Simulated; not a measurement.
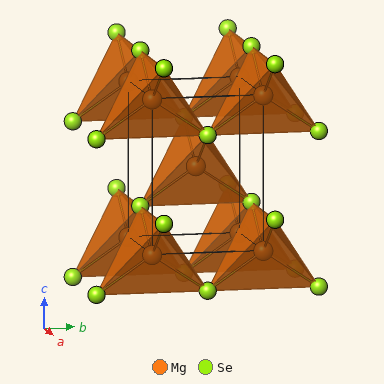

Polyhedral drawing of the structure, looking slightly off an axis. Atoms at the boundary of the conventional unit cell (the box) are drawn once for each face, edge or corner they touch. A few atoms beyond the faces are included.

MgSe, space group Imm2 (No. 44), a = 4.122 Å, b = 4.289 Å, c = 5.947 Å, α = 90.00°, β = 90.00°, γ = 90.00°. The initial geometry was a structure type filled with these elements by a generator (whether the compound takes this form wasn't checked). The cell was then strained or its atoms displaced on purpose. A calculation with the program used it as input.

This one geometry was computed with an electronic-structure code (DFT, plane waves, PAW) at three levels of theory: r2SCAN, HSE06 and PBE. It was relaxed with r2SCAN and then strained.

> How does the band gap change with the level of theory?

PBE: a gap of 2.51 eV, direct; r2SCAN: a gap of 3.19 eV, direct; HSE06: a gap of 3.48 eV, direct.

> Collect the results in a table.

| level | cutoff (eV) | k-mesh of the run's cell | gap (eV) | pressure (GPa) |
| --- | --- | --- | --- | --- |
| r2SCAN | 500 | 8×8×8 | 3.19 | 0.0 |
| HSE06 | 420 | 6×6×6 | 3.48 | 0.2 |
| PBE | 420 | 8×8×8 | 2.51 | 1.1 |

Gaps are taken on the k-mesh, the band path or extra points of each run.

Wall-clock times with 2 atoms in the input: PBE single point, 2.3 s; r2SCAN single point, 5.7 s; HSE06 single point, 38 s. They ran on 4 threads (processor not recorded). This isn't a like-for-like benchmark. The program was a development build.
